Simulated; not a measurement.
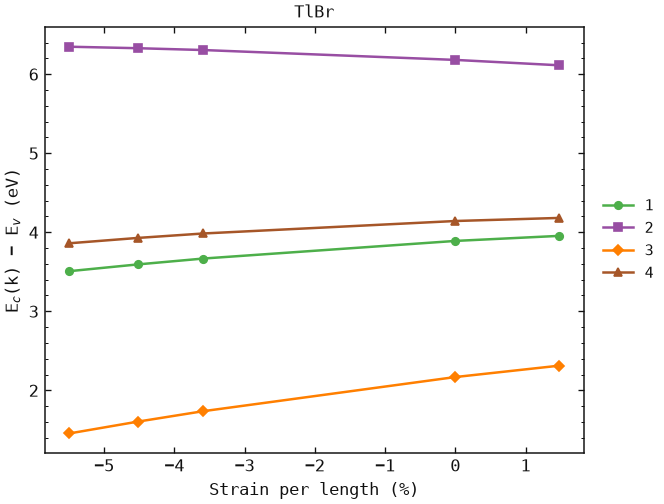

Lowest conduction level at each named k point, counted from the valence-band top at L. The names follow the standardised cell of this lattice; in reduced coordinates of the cell that was run, L is (0.5, 0.5, 0.5), W is (0.5, 0.25, 0.75) and U is (0.625, 0.25, 0.625). The curves are numbered.

System: rocksalt TlBr, space group Fm-3m, 2 atoms in the primitive cell, relaxed with r2SCAN; unstrained, cubic a = 6.681 Å. All lengths are scaled by the strain listed; symmetry fixes the atoms. Points keep the names and reduced coordinates of the unstrained primitive cell. Method: PBE, built-in PAW set, no spin polarisation, no spin-orbit coupling, 6×6×6 k mesh, 420 eV cutoff, Fermi-Dirac smearing of 0.02 eV.

> Which curve belongs to which k point: L, U, W and Γ?

1 is W; 2 is Γ; 3 is L; 4 is U. L rises by 0.86 eV, W rises by 0.44 eV, U rises by 0.32 eV and Γ falls by 0.24 eV.

> Which of these conduction levels is lowest, and does that change?

The lowest is the one at L, over the whole range, so among these points the gap stays direct.

Spin-orbit coupling is left out, which matters for Tl and Br. The usual form of TlBr is CsCl-type.

Timing: 5 timed runs behind this (PBE single point; inputs of 2 atoms) took 0.43 to 3.1 s of wall time each (median 0.59 s), on 4 threads of Arm Neoverse N1 or Arm Neoverse V1 (where recorded). Some hosts were shared, and the program was a development build.
